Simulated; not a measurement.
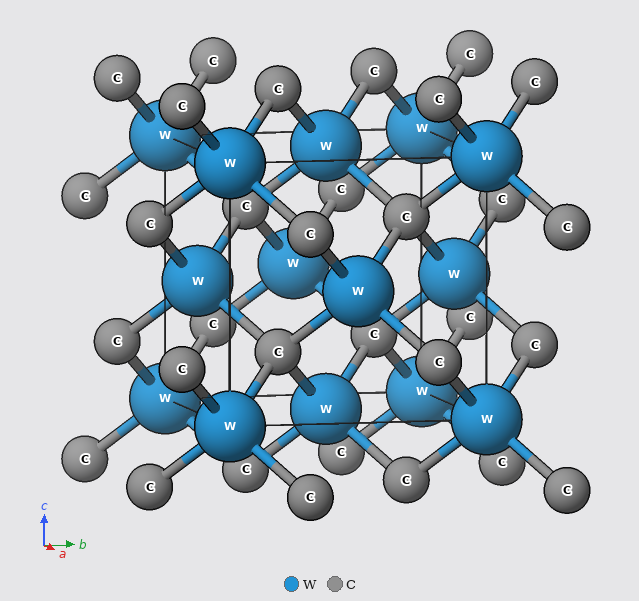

The image is a ball-and-stick drawing of a crystal, viewed slightly off an axis. One conventional unit cell is framed, with atoms on its boundary repeated. A few atoms beyond the faces are included. Cell: a = 4.70 Å, b = 4.70 Å, c = 4.70 Å, α = 90.00°, β = 90.00°, γ = 90.00°.

Provenance: a structure type filled with these elements by a generator (whether the compound takes this form wasn't checked). Earlier steps of the study may have refined or changed the cell and positions. It was the input of a calculation with the program.

> Describe the crystal.

The stoichiometry is WC. The lattice is face-centred cubic and the space group F-43m (No. 216). In terms of structure types, this is zinc blende (sphalerite type). Cell content 4 W, 4 C; Z = 4. W is coordinated by four C in a tetrahedral arrangement at about 2.0 Å. Each C has four W in a tetrahedral arrangement at about 2.0 Å. Some metal-metal contacts may not be counted. The bonds build a three-dimensional framework.

Level of theory and settings: DFT PBE, scalar-relativistic, plane waves, PAW, plane waves up to 420 eV, k-points about 0.12 Å⁻¹ apart, Gaussian smearing of 0.1 eV, no spin polarisation.

> What is the band gap, if any?

No gap: in this calculation bands cross the Fermi level.

> What are the atomic charges by Bader's partition?

W +1.53 e; C -1.53 e.

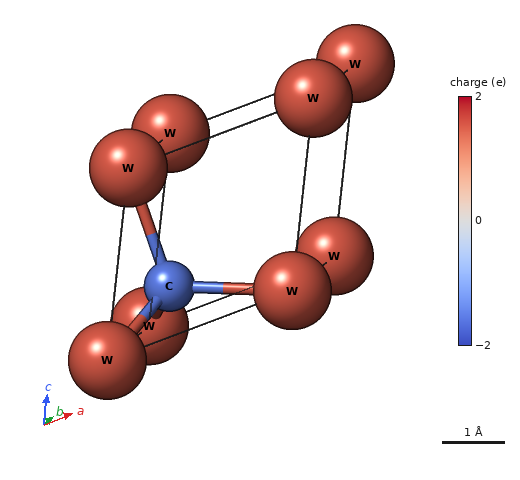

The atoms coloured by those charges. The run's cell of 2 atoms is drawn, so axes and origin can differ from the first picture.

> Are forces and stress small enough to call this relaxed?

Yes. All forces vanish to within 0.01 eV/Å. The pressure is 0.0 GPa, close to zero.

Timing: the PBE single point behind this (2 atoms in its input) took 34 s of wall time on one thread of Intel Xeon Platinum 8488C (Sapphire Rapids), with a peak memory of 0.46 GiB. Command: `dft run input.yaml --threads 1 --pin off --max-ram 2560MiB --backend cpu --events-out ev --progress --plain --runs-dir out`. The host was shared, so the time is rough. The program was a development build.
